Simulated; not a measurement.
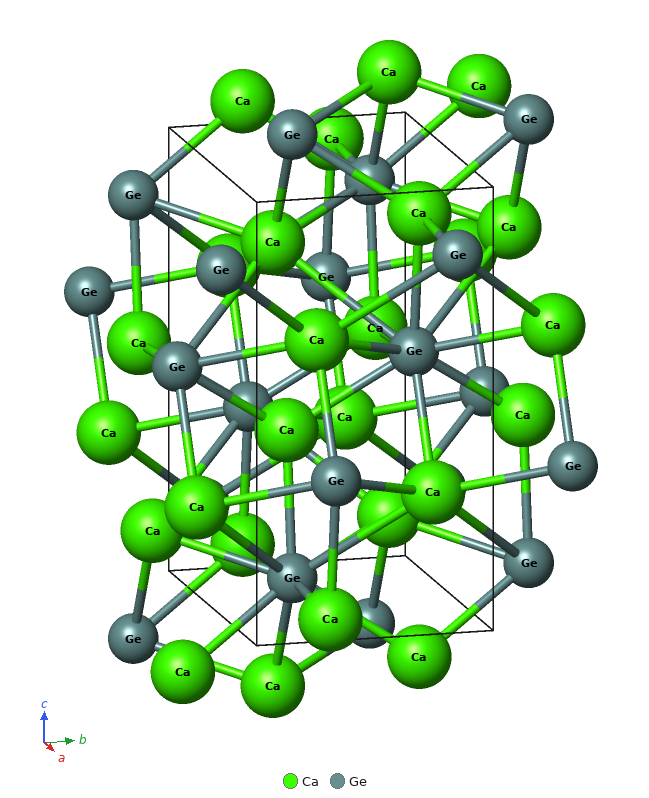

Shown here is a ball-and-stick view of the crystal, taken slightly off an axis. The edges of the conventional unit cell are marked. The first bonded neighbours in the surrounding cells are also shown. Cell: a = 6.98 Å, b = 5.16 Å, c = 9.59 Å, α = 90.00°, β = 90.00°, γ = 90.00°.

It derives from a generated cell, made by putting these elements into a known structure type (the compound may or may not exist in this form). The atoms were relaxed in a fixed cell with the program, DFT, PAW plane waves, r2SCAN.

Describe the arrangement of the atoms.

Formula: Ca2Ge. The space group is Pnma (No. 62); the lattice is primitive orthorhombic. In the cell are 8 Ca, 4 Ge, which makes 4 formula units. Ge is linked to nine Ca at about 3.0 to 3.8 Å. The bonds build a three-dimensional framework.

Method used: DFT, PAW plane waves, r2SCAN. It ran with plane waves to 500 eV, a 4×5×3 k-point mesh, Gaussian smearing of 0.015 eV, no spin polarisation.

What is the band gap, if any?

A semiconductor at this level, with a gap of 0.28 eV on the k-mesh.

List the Bader charges.

Ca +1.30 e; Ge -2.60 e.

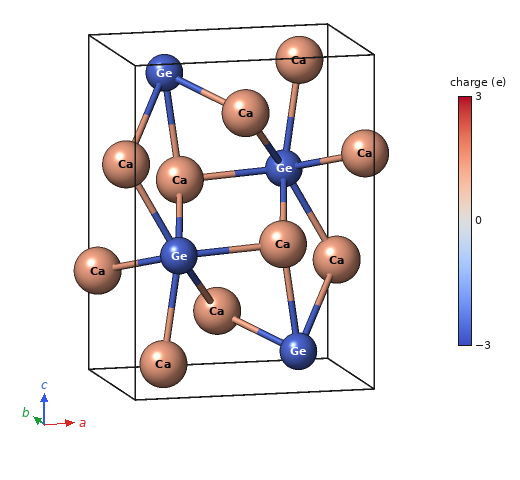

The atoms coloured by those charges. The run's cell of 12 atoms is drawn.

Are forces and stress small enough to call this relaxed?

No. The largest force is 0.03 eV/Å. The pressure is -2.0 GPa. The stress isn't hydrostatic: its largest component is 3.6 GPa in size.

The run behind this (12 atoms in its input) took 2.1 min on 2 threads (processor not recorded). Command: `dft run input.yaml --threads 2 --pin off --max-ram 2560MiB --backend cpu --events-out ev --progress --plain --runs-dir out`. The program was a development build.
